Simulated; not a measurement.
System: ZnCd₃S₄, space group P3m1 (No. 156) (cell built by us, not taken from a database).

Input of the run:
```
crystal:
  lattice:
    - [4.0987363336, 0.0, 0.0]
    - [-2.0493681668, 3.5496097883, 0.0]
    - [0.0, 0.0, 13.4897070509]
  atoms:
    - { symbol: Zn, position: [0.3333333333, 0.6666666667, 0.2500627717] }
    - { symbol: Cd, position: [0.0, 0.0, 0.0095036348] }
    - { symbol: Cd, position: [0.0, 0.0, 0.4926775321] }
    - { symbol: Cd, position: [0.6666666667, 0.3333333333, 0.751093959] }
    - { symbol: S, position: [0.0, 0.0, 0.199561747] }
    - { symbol: S, position: [0.0, 0.0, 0.682037371] }
    - { symbol: S, position: [0.3333333333, 0.6666666667, 0.4245939619] }
    - { symbol: S, position: [0.6666666667, 0.3333333333, 0.9404700225] }
basis:
  ecutwfc: 420
kpoints:
  mp_grid: { grid: [12, 12, 2] }
hamiltonian:
  xc: pbe
scf:
  occupations: { method: fixed }
output:
  forces: true
  stress: true
  eigenvalues: true
  polarization: {}
elastic:
  mode: relaxed_ion
  stencil: two_point
```

Launched with:
```bash
dft run input.yaml --threads 4 --pin off --max-ram 8192MiB --backend cpu --events-out ev --progress --plain --runs-dir out
```

Calculation: elastic stress-strain coefficients at zero temperature from small strains of the given cell, Voigt order xx yy zz yz xz xy, Cartesian axes of the cell vectors; plane waves with PAW datasets, Γ-centred k mesh. Level: PBE, no spin polarisation.

- wave cutoff: 420 eV
- k mesh: 12×12×2
- occupations: fixed
- ions: relaxed
- strain amplitude: 0.002

Describe the result: the linear compressibility under hydrostatic pressure as a function of direction in the xy, xz and yz planes.

The linear compressibility is 6.52, 6.52 and 4.97 1/TPa along x, y and z. Over all directions E runs from 45 to 77 GPa, a ratio of 1.70. E is 53 GPa along x, 53 GPa along y and 77 GPa along z, and 47 GPa along the body diagonal x + y + z. The Hill averages are K = 56 GPa and G = 19 GPa, Poisson's ratio 0.34; K/G = 2.89.

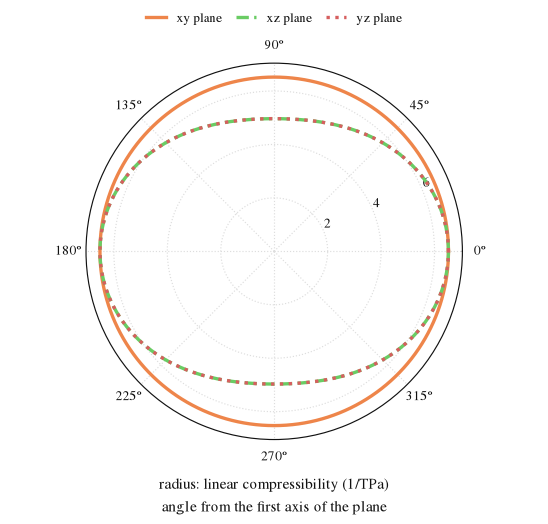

A run of the PBE elastic-constant calculation behind this (8 atoms in its input) took 17 min of wall time on 4 threads of Arm Neoverse V2, with a peak memory of 1.6 GiB. The host was shared, and the program was a development build.
